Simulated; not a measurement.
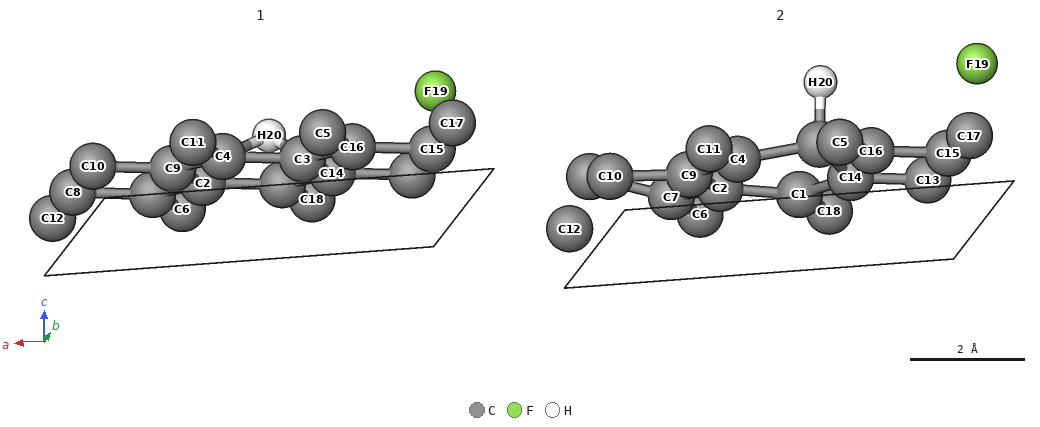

Two geometries of a slab of composition HC$_{18}$F, drawn at one scale. One is the start of a relaxation, the other its converged end. The picture is a ball-and-stick view of the cell of the calculation, outlined in the plane, without the vacuum (origin shifted), seen from a free direction.

Theory: DFT PBE, scalar-relativistic, plane waves, PAW. Set-up: plane-wave cutoff 420 eV; k-point mesh 2 × 2 × 1; occupations gaussian; smearing width 0.02 eV; no spin polarisation; atoms relaxed in a fixed cell; force threshold 0.03 eV/Å; at most 60 steps.

> Which one is relaxed?

Structure 2 is the relaxed one. It is HF on graphene monolayer, set down by a guess. The run was meant to prepare an end point of a later path (dissociation) calculation, from a guessed geometry; whether the relaxed structure still is that end point isn't judged here. The energy falls by 6.657 eV per cell of the calculation in 9 geometry steps. Largest force component: 12 eV/Å at the start, 0.025 eV/Å at the end. H20 moves most relative to the structure's centre: 1.22 Å at 47° to the normal (+c side). Largest moves by element: H 1.22 Å, F 0.65 Å, C 0.30 Å. The lattice vectors keep their values. Some distances before and after: C4–H20 1.375 → 2.059 Å, C14–H20 1.375 → 2.051 Å, C13–F19 1.793 → 2.355 Å, C8–F19 1.365 → 1.507 Å. Bond angles that change, for instance: C16–C3–H20 149.5° → 102.8°, C4–C3–H20 64.5° → 102.9°, C13–C8–F19 80.0° → 103.5°. Cost: 38 s on 1 thread of Intel(R) Xeon(R) 6975P-C (Granite Rapids), on a shared host, peak memory 0.72 GiB.

Limits of the set-up: the periodic images lie only 7.4 Å apart, so the values are limited by the cell's size.
